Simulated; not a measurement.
**Two runs on MoS**

System: MoS (Pm-3m, 2 atoms in the cell).
Method of the first run: DFT PBEsol+U, scalar-relativistic, plane waves, PAW, Ueff = 2 eV on Mo d, spin-polarised.

The structure was built on a prototype by a generator; it need not be a known phase. Text and figures count atoms from 1; the logs count them from 0 in places.

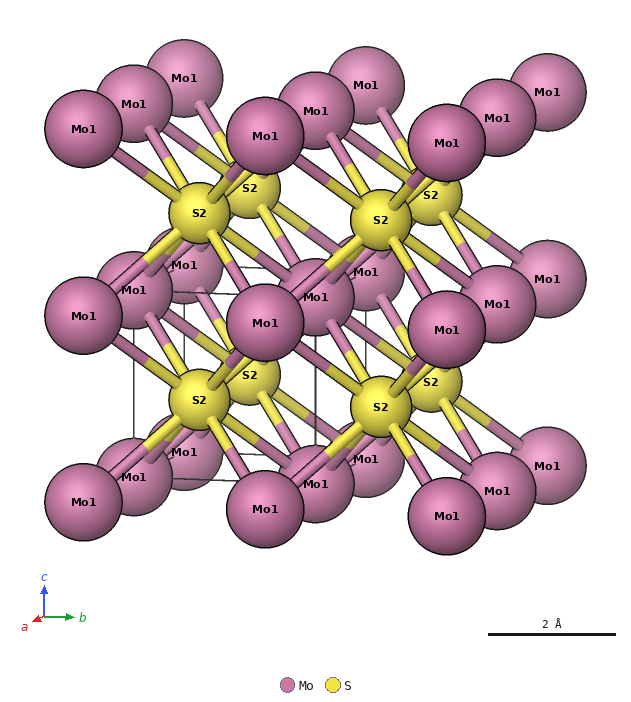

**Figure 1.** The structure (ball-and-stick view of the cell of the calculation, repeated 2 × 2 × 2, seen slightly off an axis; atoms are numbered from 1 in the order of the input). An atom can appear more than once, as a periodic image. Near neighbours in the periodic cell (some may lie outside the picture): Mo has 8 S at 2.57 Å; S has 8 Mo at 2.57 Å.

### The input, the first run
```yaml
crystal:
  lattice:
    - [2.9706444822, 0.0, 0.0]
    - [0.0, 2.9706444822, 0.0]
    - [0.0, 0.0, 2.9706444822]
  atoms:
    - { symbol: Mo, position: [0.0, 0.0, 0.0], spin: 3.5 }
    - { symbol: S, position: [0.5, 0.5, 0.5] }
basis:
  ecutwfc: 420
kpoints:
  mp_grid: { grid: [14, 14, 14] }
hamiltonian:
  xc: pbesol
  hubbard: { sites: [{ species: Mo, l: d, u_eff: 2.0 }] }
scf:
  occupations: { method: gaussian, width: 0.05 }
output:
  forces: true
  stress: true
  eigenvalues: true
  populations: true
magnetization:
  spin_polarized: true
```

Launched with:
```bash
dft run input.yaml --threads 1 --pin off --max-ram 2560MiB --backend cpu --events-out ev --progress --plain --runs-dir out
```

Hardware: 1 thread of Arm Neoverse V2, 24 GiB of memory available, shared host.

### Output, shortened to warnings, some set-up lines, iterations and results (the first run)
```
WARN: the starting moments were not kept: the SCF closed with an absolute magnetisation of 1.3e-6 μB, where they sum to 3.5 μB in size (1 site). That is at most 0.1 of that sum. Measured as dr2_m measures the in/out step, that magnetisation stands 6.1e-13 eV from none, at or under the dr2_threshold of 1.0e-7 eV: it is no larger than a step whose dr2_m would equal this threshold. The system may …
Basis set: ecut = 420 eV, 485 PW (Γ), exchange–correlation on 40×40×40 points (8 copies of the dense FFT grid, shifted against one another)
Symmetry: 48 space group operations
k-points: 120 of 2744
Initial density: superposition of atomic densities (chi_scale 0.1, normalization cell)
[...]
SCF iter   1: F=—  HF=-5779.749531 eV  |F-HF|=—  |Δ(HF+E_count)|=         —  Δρ=1.21e-1 (↑1.21e-1 ↓7.55e-2)  dr2=1.98e0  dr2_m=2.13e0  M=1.935 μB ∫|m|=2.011 μB  β_m=0.30  …
SCF iter   2: F=—  HF=-5779.875859 eV  |F-HF|=—  |Δ(HF+E_count)|=   1.26e-1  Δρ=8.67e-2 (↑8.67e-2 ↓5.94e-2)  dr2=7.83e-1  dr2_m=1.19e0  M=1.744 μB ∫|m|=1.855 μB  β_m=0.30  …
SCF iter   3: F=—  HF=-5779.948250 eV  |F-HF|=—  |Δ(HF+E_count)|=   7.24e-2  Δρ=5.32e-2 (↑4.88e-2 ↓5.32e-2)  dr2=1.82e-2  dr2_m=6.18e-1  M=1.616 μB ∫|m|=1.765 μB  β_m=0.30  …
SCF iter   4: F=—  HF=-5780.121601 eV  |F-HF|=—  |Δ(HF+E_count)|=   1.73e-1  Δρ=4.06e-2 (↑4.06e-2 ↓3.97e-2)  dr2=6.15e-3  dr2_m=3.85e-1  M=1.497 μB ∫|m|=1.638 μB  β_m=0.30  …
SCF iter   5: F=—  HF=-5780.233491 eV  |F-HF|=—  |Δ(HF+E_count)|=   1.12e-1  Δρ=3.23e-2 (↑3.19e-2 ↓3.23e-2)  dr2=2.78e-4  dr2_m=2.47e-1  M=1.366 μB ∫|m|=1.513 μB  β_m=0.30  …
[... 23 lines ...]
SCF iter   6: F=—  HF=-5780.549459 eV  |F-HF|=—  |Δ(HF+E_count)|=   3.76e-2  Δρ=9.11e-3 (↑6.04e-3 ↓9.11e-3)  dr2=8.21e-3  dr2_m=1.33e-2  M=0.462 μB ∫|m|=0.582 μB  β_m=0.90  …
SCF iter   7: F=—  HF=-5780.577603 eV  |F-HF|=—  |Δ(HF+E_count)|=   2.81e-2  Δρ=9.16e-3 (↑9.16e-3 ↓3.43e-3)  dr2=2.93e-2  dr2_m=7.65e-3  M=0.377 μB ∫|m|=0.462 μB  β_m=0.31  …
SCF iter   8: F=—  HF=-5780.586622 eV  |F-HF|=—  |Δ(HF+E_count)|=   9.02e-3  Δρ=4.02e-3 (↑4.02e-3 ↓3.60e-3)  dr2=8.38e-5  dr2_m=3.48e-3  M=0.271 μB ∫|m|=0.329 μB  β_m=0.75  …
SCF iter   9: F=—  HF=-5780.598662 eV  |F-HF|=—  |Δ(HF+E_count)|=   1.20e-2  Δρ=1.14e-3 (↑7.08e-4 ↓1.14e-3)  dr2=1.68e-4  dr2_m=1.53e-4  M=0.060 μB ∫|m|=0.068 μB  β_m=0.72  …
SCF iter  10: F=—  HF=-5780.599176 eV  |F-HF|=—  |Δ(HF+E_count)|=   5.14e-4  Δρ=5.57e-4 (↑4.73e-4 ↓5.57e-4)  dr2=4.10e-5  dr2_m=4.72e-5  M=0.025 μB ∫|m|=0.028 μB  β_m=0.86  …
WARN: the starting moments were not kept: the SCF closed with an absolute magnetisation of 1.3e-6 μB, where they sum to 3.5 μB in size (1 site). That is at most 0.1 of that sum. Measured as dr2_m measures the in/out step, that magnetisation stands 6.1e-13 eV from none, at or under the dr2_threshold …
SCF converged after 22 iterations
Magnetization: -0.0000 μB (10.0000 up, 10.0000 down)
Absolute magnetization: 0.0000 μB (∫|ρ↑−ρ↓|, with the PAW one-centre terms)
Spin contamination: 0.0000 ħ² per cell (⟨S²⟩ above its minimum at these occupations)
Per-site moments (μB) at R_I (Å): [(-9.385434953622232e-7, 1.0612196047188738), (4.61032015030478e-8, 1.0612196047188738)]
Free energy (F): -5780.599326 eV
Harris-Foulkes:  -5780.599326 eV  (|F-HF|=0.00e0)
Internal energy: -5780.597405 eV  (E = F + TS)
E sigma→0 (E₀):  -5780.598366 eV
Entropy (-TS):   -0.001921 eV (-0.961 meV/atom)
Fermi energy:    19.502857 eV
--- Per-component energies (eV) ---
  E_band       = -15.169289
  E_kinetic    = 555.891230
  E_local      = -888.717312  (includes V_loc(G=0)·N_el)
  E_nonlocal   = 173.997729
  E_hartree    = 307.503367
  E_xc         = -281.492596
  E_vxc        = -319.894672  (∫ρ·V_xc dr)
  E_hubbard    = 2.419426  (on-site DFT+U / exact-exchange correction)
[...]
```

For the second run the input was changed thus:
```diff
-  hubbard: { sites: [{ species: Mo, l: d, u_eff: 2.0 }] }
+  hubbard: { sites: [{ species: Mo, l: d, u_eff: 4.0 }] }
```

How does the second run compare with the first run?

The total energies belong to different models, so their difference says nothing on which is more stable or more accurate. The net moment of the cell goes from 0.00 to 1.22 μB. The pressure goes from 0.03 to 12.16 GPa. On the same kind of shared host the second run took about 1.6 times as long.

### Output, shortened to warnings, some set-up lines, iterations and results (the second run)
```
Basis set: ecut = 420 eV, 485 PW (Γ), exchange–correlation on 40×40×40 points (8 copies of the dense FFT grid, shifted against one another)
Symmetry: 48 space group operations
k-points: 120 of 2744
Initial density: superposition of atomic densities (chi_scale 0.1, normalization cell)
[...]
SCF iter   1: F=—  HF=-5777.507240 eV  |F-HF|=—  |Δ(HF+E_count)|=         —  Δρ=1.06e-1 (↑1.06e-1 ↓6.92e-2)  dr2=1.74e0  dr2_m=1.67e0  M=2.304 μB ∫|m|=2.452 μB  β_m=0.30  …
SCF iter   2: F=—  HF=-5777.641814 eV  |F-HF|=—  |Δ(HF+E_count)|=   1.35e-1  Δρ=7.56e-2 (↑7.56e-2 ↓5.32e-2)  dr2=7.13e-1  dr2_m=9.10e-1  M=2.162 μB ∫|m|=2.347 μB  β_m=0.30  …
SCF iter   3: F=—  HF=-5777.714860 eV  |F-HF|=—  |Δ(HF+E_count)|=   7.30e-2  Δρ=4.63e-2 (↑4.06e-2 ↓4.63e-2)  dr2=1.82e-2  dr2_m=4.46e-1  M=2.055 μB ∫|m|=2.312 μB  β_m=0.30  …
SCF iter   4: F=—  HF=-5777.882694 eV  |F-HF|=—  |Δ(HF+E_count)|=   1.68e-1  Δρ=3.50e-2 (↑3.50e-2 ↓3.39e-2)  dr2=9.30e-3  dr2_m=2.82e-1  M=1.949 μB ∫|m|=2.208 μB  β_m=0.30  …
SCF iter   5: F=—  HF=-5777.994398 eV  |F-HF|=—  |Δ(HF+E_count)|=   1.12e-1  Δρ=2.71e-2 (↑2.69e-2 ↓2.71e-2)  dr2=4.45e-4  dr2_m=1.75e-1  M=1.844 μB ∫|m|=2.124 μB  β_m=0.30  …
[... 24 lines ...]
SCF iter  11: F=—  HF=-5778.243487 eV  |F-HF|=—  |Δ(HF+E_count)|=   9.26e-4  Δρ=4.47e-4 (↑3.80e-4 ↓4.47e-4)  dr2=2.36e-5  dr2_m=3.63e-5  M=1.245 μB ∫|m|=1.493 μB  β_m=0.97  …
SCF iter  12: F=—  HF=-5778.243617 eV  |F-HF|=—  |Δ(HF+E_count)|=   1.30e-4  Δρ=1.13e-4 (↑9.17e-5 ↓1.13e-4)  dr2=8.78e-7  dr2_m=2.38e-6  M=1.229 μB ∫|m|=1.475 μB  β_m=0.99  …
SCF iter  13: F=-5778.243628 eV  HF=-5778.243627 eV  |F-HF|=1.23e-7  |Δ(HF+E_count)|=   1.06e-5  Δρ=2.01e-5 (↑2.01e-5 ↓1.85e-5)  dr2=2.92e-9  dr2_m=8.93e-8  M=1.223 μB …
SCF iter  14: F=-5778.243628 eV  HF=-5778.243628 eV  |F-HF|=3.67e-9  |Δ(HF+E_count)|=   4.11e-7  Δρ=2.97e-6 (↑1.82e-6 ↓2.97e-6)  dr2=1.00e-9  dr2_m=1.29e-9  M=1.222 μB …
SCF 2 converged in 14 iterations: F = -5778.243628 eV  dr2 = 1.00e-9
SCF converged after 18 iterations
Magnetization: 1.2217 μB (10.6109 up, 9.3891 down)
Absolute magnetization: 1.4673 μB (∫|ρ↑−ρ↓|, with the PAW one-centre terms)
Spin contamination: 0.0739 ħ² per cell (⟨S²⟩ above its minimum at these occupations)
Per-site moments (μB) at R_I (Å): [(1.0351627249841093, 1.0612196047188738), (-0.10488449157116357, 1.0612196047188738)]
Free energy (F): -5778.243628 eV
Harris-Foulkes:  -5778.243628 eV  (|F-HF|=3.55e-10)
Internal energy: -5778.241979 eV  (E = F + TS)
E sigma→0 (E₀):  -5778.242803 eV
Entropy (-TS):   -0.001649 eV (-0.825 meV/atom)
Fermi energy:    19.723088 eV
--- Per-component energies (eV) ---
  E_band       = -15.097192
  E_kinetic    = 557.790567
  E_local      = -891.796509  (includes V_loc(G=0)·N_el)
  E_nonlocal   = 175.243624
  E_hartree    = 308.969611
  E_xc         = -281.995212
  E_vxc        = -320.507548  (∫ρ·V_xc dr)
  E_hubbard    = 4.221023  (on-site DFT+U / exact-exchange correction)
  E_vhub       = -2.366927  (the Hubbard potential's part of the band-sum identity)
  E_paw        = -3729.039223  (= ΣΔE_a)
  E_vpaw       = -151.399428  (= ΣTr[D̂ρ^β])
  E_aug_tail   = 0.000050  (compensation charges beyond the density's cutoff)
  E_ewald      = -1921.907158
  E_core_change = 0.271249  (= ΣΔE_core)
  E_smearing   = -0.001649  (= −TS)
  E_closure    = -0.000000  (closes the sum)
  Σ components = -5778.243628   (vs F -5778.243628, Δ=0.00e0)
--- Forces (eV/Å), atoms counted from 1 ---
  atom   1  Mo    -0.00000000     0.00000000     0.00000000
  atom   2  S      0.00000000    -0.00000000    -0.00000000
  max |Σ_I F_I| component: 1.51e-30 eV/Å
--- Stress (GPa, compression-positive) ---
       12.162577       0.000000       0.000000
        0.000000      12.162577       0.000000
        0.000000       0.000000      12.162577
  P = ⅓ Tr σ = 12.1626 GPa (121.626 kbar)
Occupation matrices written to [file]
--- Löwdin populations: 2 sites ---
  site symbol       q [e]    m [muB]
     0     Mo     13.8914     1.3599
     1      S      5.9181    -0.1911
  spilling = 0.009529 (of n_electrons = 20.000000)
```

### The two runs side by side

| quantity | the first run | the second run |
| --- | --- | --- |
| outcome | converged | converged |
| free energy per atom (eV) | −2890.2997 | −2889.1218 |
| energy per atom, smearing taken to zero (eV) | −2890.2992 | −2889.1214 |
| gap on the mesh (eV) | 0.00 | 0.00 |
| net moment of the cell (μB) | 0.00 | 1.22 |
| absolute moment of the cell (μB) | 0.00 | 1.47 |
| pressure (GPa) | 0.03 | 12.16 |
| largest force (eV/Å) | 0.000 | 0.000 |
| irreducible k-points | 120 | 120 |
| plane waves at Γ | 485 | 485 |
| wall time (shared host) | 2.3 min | 3.8 min |

For both runs: The electronic state found may not be the lowest one. For the first run: Warnings: starting moments were lost or changed. For the second run: The cell is under a pressure of 12.2 GPa at this level, so it is not at its volume of zero pressure.
